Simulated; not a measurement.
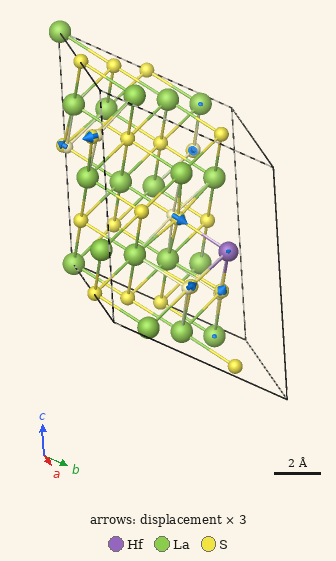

This is a relaxation of a defect cell of composition La₁₅HfS₁₆. The starting structure is drawn faded, the final one solid; blue arrows show the displacements, 3 times their true length.

Style: ball-and-stick. Shown: the cell of the calculation (origin shifted), slightly off an axis.

Atoms near the defect were shaken at random by about 0.05 Å in each direction, so part of the fall in energy undoes that.

Computed with an electronic-structure code, DFT PBE, scalar-relativistic, plane waves, PAW.

Input
```yaml
crystal:
  lattice:
    - [-5.8828500488, -5.8828500488, 5.8828500488]
    - [5.8828500488, -5.8828500488, -5.8828500488]
    - [5.8828500488, 5.8828500488, 5.8828500488]
  atoms:
    - { symbol: Hf, position: [0.2469742984, 0.7504110126, 0.4977487876] }
    - { symbol: La, position: [0.0, 0.75, 0.75] }
    - { symbol: La, position: [0.5, 0.5, 0.5] }
    - { symbol: La, position: [0.25, 0.5, 0.75] }
    - { symbol: La, position: [0.0, 0.5, 0.0] }
    - { symbol: La, position: [0.75, 0.75, 0.0] }
    - { symbol: La, position: [0.5, 0.75, 0.25] }
    - { symbol: La, position: [0.0, 0.0, 0.5] }
    - { symbol: La, position: [0.75, 0.25, 0.5] }
    - { symbol: La, position: [0.5, 0.25, 0.75] }
    - { symbol: La, position: [0.25, 0.25, 0.0] }
    - { symbol: La, position: [0.0, 0.25, 0.25] }
    - { symbol: La, position: [0.75, 0.5, 0.25] }
    - { symbol: La, position: [0.75, 0.0, 0.75] }
    - { symbol: La, position: [0.5, 0.0, 0.0] }
    - { symbol: La, position: [0.25, 0.0, 0.25] }
    - { symbol: S, position: [0.2575369639, 0.0132003068, 0.7515336127] }
    - { symbol: S, position: [0.0, 0.0, 0.0] }
    - { symbol: S, position: [0.5012230397, 0.7527590191, 0.7448291683] }
    - { symbol: S, position: [0.25, 0.75, 0.0] }
    - { symbol: S, position: [-0.0076113786, 0.7411693609, 0.2449158809] }
    - { symbol: S, position: [0.75, 0.0, 0.25] }
    - { symbol: S, position: [0.4972317626, -0.0001180105, 0.5006926733] }
    - { symbol: S, position: [0.0, 0.25, 0.75] }
    - { symbol: S, position: [0.75, 0.5, 0.75] }
    - { symbol: S, position: [0.5, 0.5, 0.0] }
    - { symbol: S, position: [0.2475588879, 0.496911131, 0.2515869138] }
    - { symbol: S, position: [-0.0095681794, 0.492151243, 0.4989977263] }
    - { symbol: S, position: [0.75, 0.75, 0.5] }
    - { symbol: S, position: [0.75, 0.25, 0.0] }
    - { symbol: S, position: [0.5, 0.25, 0.25] }
    - { symbol: S, position: [0.25, 0.25, 0.5] }
basis:
  ecutwfc: 420
  xc_grid: 2
kpoints:
  mp_grid: { grid: [3, 3, 3], shift: [0.0, 0.0, 0.0] }
hamiltonian:
  xc: pbe
scf:
  occupations: { method: gaussian, width: 0.05 }
output:
  forces: true
  stress: false
  eigenvalues: true
  write_density: true
  write_potential: true
  elf: true
  volumetric_format: npy
relax:
  adjacent_minimum: "off"
  f_tol: 0.03
  max_steps: 40
```

Run as
```bash
dft run input.yaml --threads 8 --pin off --max-ram 14336MiB --backend cpu --events-out ev --progress --plain --runs-dir out
```

Question: Atoms of which element are displaced furthest, and by how much?

Answer: Sulfur: up to 0.28 Å, against 0.05 Å for hafnium.

Question: What happened in the run?

Answer: The energy falls by 0.701 eV per cell of the calculation in 9 geometry steps. The largest force component goes from 1.3 to 0.021 eV/Å. The atom that moves furthest is S28 (0.28 Å along [1 1 0]). Largest moves by element: S 0.28 Å, Hf 0.05 Å, La 0.03 Å. The lattice vectors keep their values. Among the contacts that change: La9–S28 2.845 → 3.132 Å, Hf1–S28 3.036 → 2.772 Å, Hf1–S21 2.932 → 2.692 Å, Hf1–S17 2.979 → 2.753 Å. Bond angles that change, for instance: S17–La2–S28 92.7° → 83.0°, S27–La12–S28 91.8° → 82.9°, S19–La4–S28 91.1° → 82.6°. Cost: 11 min on 8 threads of Arm Neoverse V1 (shared host), peak memory 6 GiB.

Limits of the set-up: the cell has an odd number of electrons but was run without spin polarisation.
